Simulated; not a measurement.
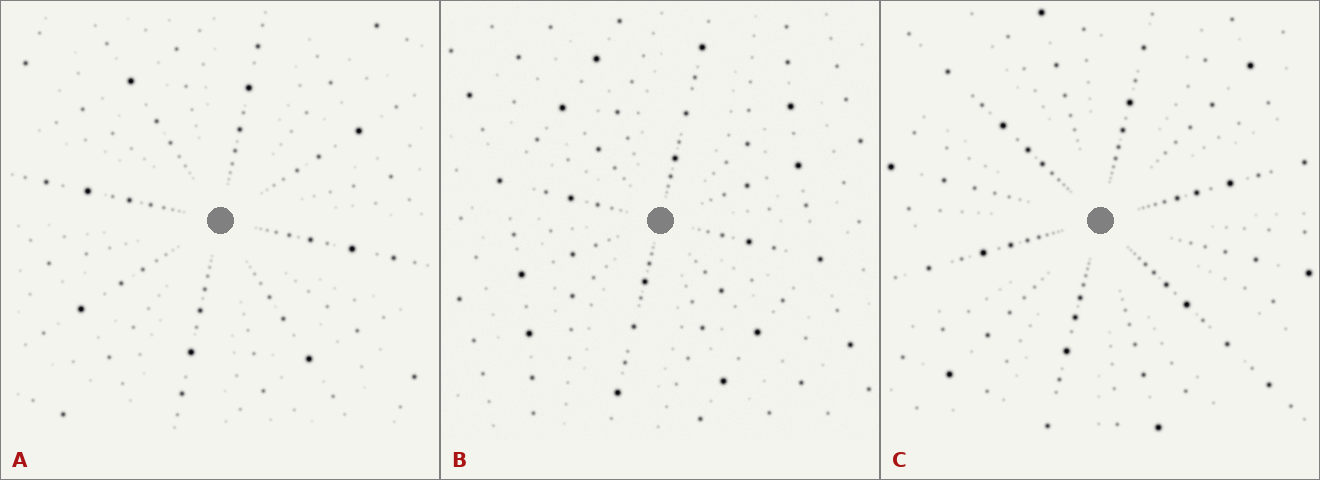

Simulated back-reflection Laue patterns (white X-rays, 0.45 to 2.2 Å, flat plate covering ±45° about the beam, kinematic intensities, seen from the source). Crystal: LaF₃, space group Fm-3m (No. 225), a = 5.77 Å. Structure: the input geometry of an electronic-structure calculation (not necessarily at equilibrium); the starting structure was generated, so it need not be a known form of this composition.

> The directions [001], [110], [111] point towards the source, in some order. Which is which?

A: [001], symmetry 4mm (a fourfold axis with mirror lines). B: [110], symmetry 2mm (a twofold axis with two mirror lines). C: [111], symmetry 3m (a threefold axis with three mirror lines). The Laue class is m-3m.

The PBEsol single point behind this (4 atoms in its input) needed 5.8 s on 4 threads (processor not recorded). The program was a development build.
